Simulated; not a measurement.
System: wurtzite MgTe, space group P6_3mc, 4 atoms in the cell, relaxed with r2SCAN.

Space group P6_3mc (No. 186). a = 4.578 Å, b = 4.578 Å, c = 7.455 Å, α = 90.00°, β = 90.00°, γ = 120.00°
```csv
atom,site,symmetry,x,y,z
Mg,2b,3m.,0.3333,0.6667,0.9994
Te,2b,3m.,0.3333,0.6667,0.3756
```

Computed with an electronic-structure code: PBE, built-in PAW set, no spin polarisation, no spin-orbit coupling, 6×6×4 k mesh, 420 eV cutoff, Fermi-Dirac smearing of 0.02 eV.

What will the density of states look like?

There is a gap; over the k points computed it is 2.46 eV (direct to within 0.02 eV). Within the window shown, the tallest peak of the filled states lies 0.8 eV under the valence-band top, at about 6 states per eV and cell.

Spin-orbit coupling is left out, which matters for Te. LDA, GGA and most meta-GGA functionals understate gaps.

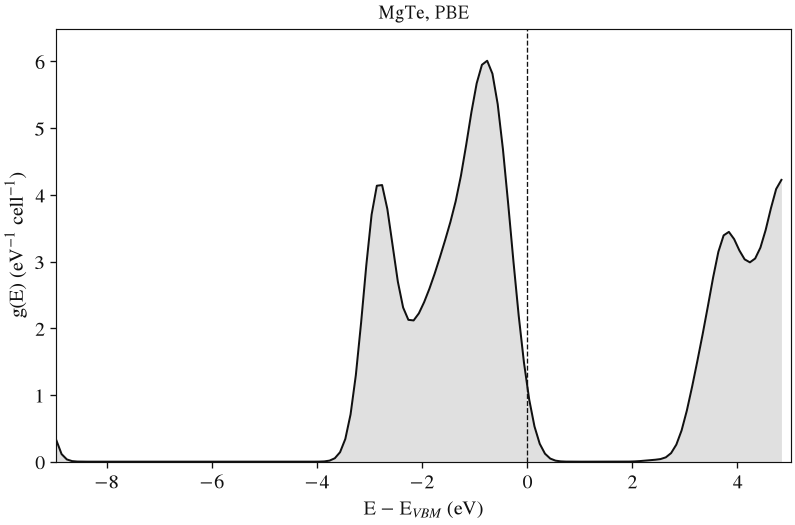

Density of states. Energies are counted from the top of the valence band. The DOS curve is built from the levels of the k mesh with Gaussians 0.55 eV wide, which also blur the band edges; ripples of that width can come from the mesh.

Time and hardware: the PBE band structure behind this (4 atoms in its input) took 15 s on 2 threads of Arm Neoverse V1. The command was `dft run input.yaml --threads 2 --pin off --max-ram 2211MiB --backend cpu --events-out ev --progress --plain --runs-dir out`. The host was shared, and the program was a development build.
